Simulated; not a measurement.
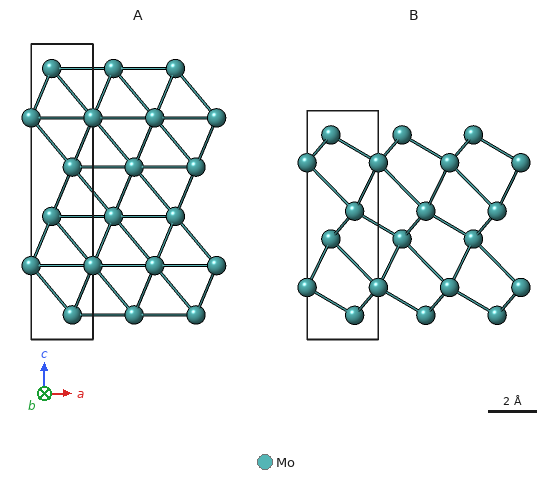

Two geometries of a crystal of Mo (built on the grey arsenic (A7)_166 type) (coarse preliminary run), drawn at one scale. One is the start of a relaxation, the other its converged end. A ball-and-stick model of the conventional cell (3 times the calculation's cell), repeated 3 × 1 × 1 with one cell outlined, seen along the b axis. Lengths and directions refer to the drawn axes.

These are results of an electronic-structure code, DFT PBE, scalar-relativistic, plane waves, PAW, not measurements. Set-up: plane-wave cutoff 420 eV; k-point mesh 6 × 6 × 6; occupations gaussian; smearing width 0.1 eV; no spin polarisation; cell and atoms relaxed; force threshold 0.04 eV/Å; at most 70 steps.

Q: Which one is relaxed?

A: Structure A is the relaxed one. Case: grey arsenic (A7) type (R-3m, No. 166). The energy falls by 1199 meV per atom in 10 accepted moves (12 points after the start). Largest force component: 5.2 eV/Å at the start, 0.0012 eV/Å at the end. The pressure goes from 27.34 to 0.01 GPa. At 2 points the geometry stayed and the basis and grid were re-selected for the new cell (energy shift of 24.3 meV per atom at most each time). The largest moves relative to the cell, 0.28 Å, are those of Mo atoms. The drawn cell changes as follows: a = b 3.459 → 3.001 Å (−13.2 %), c 9.620 → 12.426 Å (+29.2 %); the volume changes by −2.7 %. Some distances before and after: Mo–Mo 3.459 → 3.001 Å, Mo–Mo 2.315 → 2.700 Å, Mo–Mo 2.851 → 2.700 Å. Bond angles that change, for instance: Mo–Mo–Mo 96.7° → 67.5°, Mo–Mo–Mo 93.4° → 112.5°, Mo–Mo–Mo 164.8° → 180.0°. The space group stays R-3m (No. 166).

Cost: the PBE cell relaxation behind this (2 atoms in its input) took 12 s of wall time on one thread (processor not recorded). The program was a development build.
